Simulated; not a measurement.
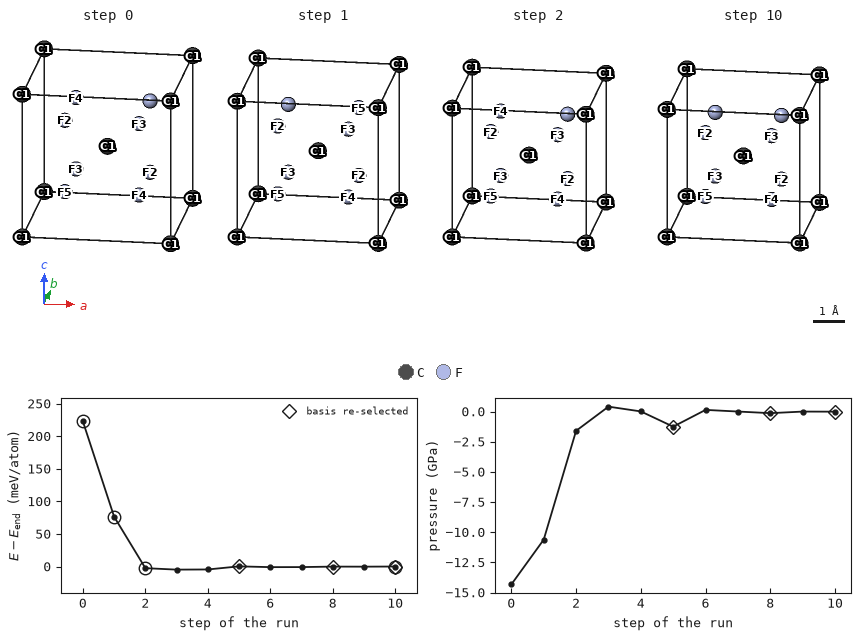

Frames of a relaxation of crystalline CF4 (built on the CrGa4-229 type type), marked on the history of the run. The picture is a ball-and-stick view of the conventional cell (2 times the calculation's cell), seen from a free direction. Lengths and directions refer to the drawn axes.

Method: DFT, PBEsol, plane waves, PAW. Settings: plane-wave cutoff 420 eV; k-point mesh 6 × 6 × 6; occupations fermi dirac; smearing width 0.03 eV; no spin polarisation; cell and atoms relaxed; force threshold 0.01 eV/Å; at most 120 steps.

Question: Describe the path.

Answer: The energy falls by 223 meV per atom in 7 accepted moves (10 points after the start). All forces vanish by symmetry, so only the cell relaxes. The pressure goes from −14.33 to −0.01 GPa. The SCF was repeated 3 times at an unchanged geometry on a basis and grid sized afresh for the cell, which shifted the energy by 4.8 meV per atom at most. The atoms keep their places relative to the cell (all moves are under 0.005 Å). Cell: a = b = c 4.971 → 4.444 Å (−10.6 %). Volume −28.6 %. The space group stays Im-3m (No. 229). Energy changes below include the shifts from bases selected anew. From step 0 to 1: volume −13.9 %, energy −146 meV per atom. From step 1 to 2: volume −14.6 %, energy −78.9 meV per atom. From step 2 to 10: volume −2.8 %, energy +2.5 meV per atom.

Timing: the PBEsol relaxation behind this (5 atoms in its input) needed 30 s (wall time) on 2 threads of Intel Xeon at 2.5 GHz (Skylake/Cascade Lake), with a peak memory of 0.34 GiB. Command: `dft run input.yaml --threads 2 --pin off --max-ram 2211MiB --backend cpu --events-out ev --progress --plain --runs-dir out`. The host was shared, and the program was a development build.
